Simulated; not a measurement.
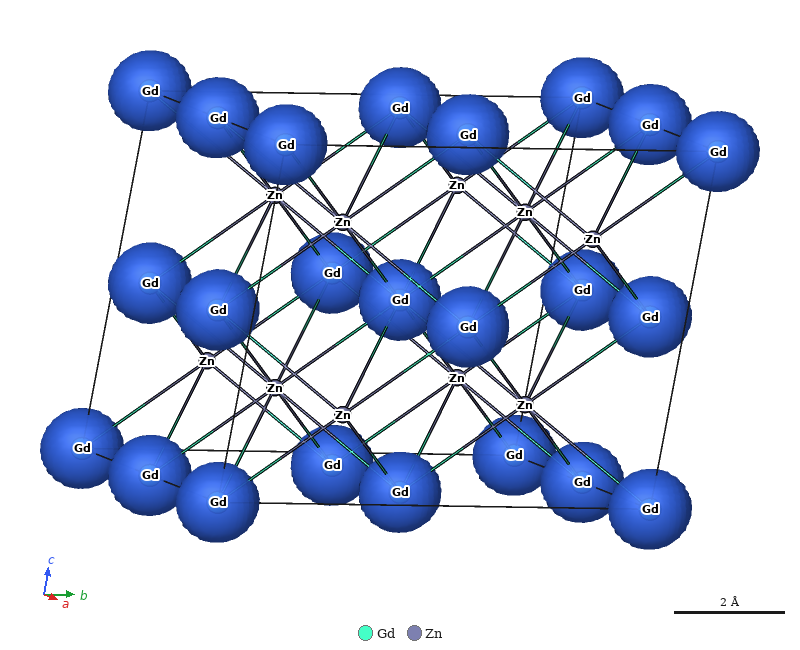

GdZn. Isosurface of the spin density at +0.8 e/Å³ (blue), seen slightly off an axis. Sticks mark near contacts.

Space group Pm-3m; a generated structure, not necessarily the stable one; built by placing these elements on a known structure type; spin-polarised.

Theory: DFT PBEsol, scalar-relativistic, plane waves, PAW.

Core electrons are frozen (PAW), and the valence fields are smoothed inside the atomic spheres.

```cif
data_structure
_symmetry_space_group_name_H-M 'P 1'
_symmetry_Int_Tables_number 1
_cell_length_a 7.0766
_cell_length_b 7.9119
_cell_length_c 7.9119
_cell_angle_alpha 78.463
_cell_angle_beta 63.435
_cell_angle_gamma 63.435
_cell_volume 354.39
loop_
_atom_site_label
_atom_site_type_symbol
_atom_site_fract_x
_atom_site_fract_y
_atom_site_fract_z
_atom_site_occupancy
Gd1 Gd 0.50000 0.00000 0.00000 1
Gd2 Gd 0.25000 0.50000 0.00000 1
Gd3 Gd 0.50000 0.50000 0.50000 1
Gd4 Gd 0.00000 0.00000 0.00000 1
Gd5 Gd 0.25000 0.00000 0.50000 1
Gd6 Gd 0.75000 0.50000 0.00000 1
Gd7 Gd 0.00000 0.50000 0.50000 1
Gd8 Gd 0.75000 0.00000 0.50000 1
Zn1 Zn 0.50000 0.25000 0.25000 1
Zn2 Zn 0.25000 0.75000 0.25000 1
Zn3 Zn 0.50000 0.75000 0.75000 1
Zn4 Zn 0.00000 0.25000 0.25000 1
Zn5 Zn 0.25000 0.25000 0.75000 1
Zn6 Zn 0.75000 0.75000 0.25000 1
Zn7 Zn 0.00000 0.75000 0.75000 1
Zn8 Zn 0.75000 0.25000 0.75000 1
```

Q: Where is the spin, and how is it ordered?

A: The spin density sits on Gd: +7.1 μB (×8) in one cell of 16 atoms: parallel moments (a ferromagnetic arrangement) in this solution. The cell of the calculation (16 atoms) carries 59.9 μB of net spin moment.

The PBEsol single point behind this (16 atoms in its input) needed 26 s on 8 threads of Arm Neoverse V2, with a peak memory of 3.2 GiB. Launch command: `dft run input.yaml --threads 8 --pin off --max-ram 14336MiB --backend cpu --events-out ev --progress --plain --runs-dir out`. The host was shared, and the program was a development build.
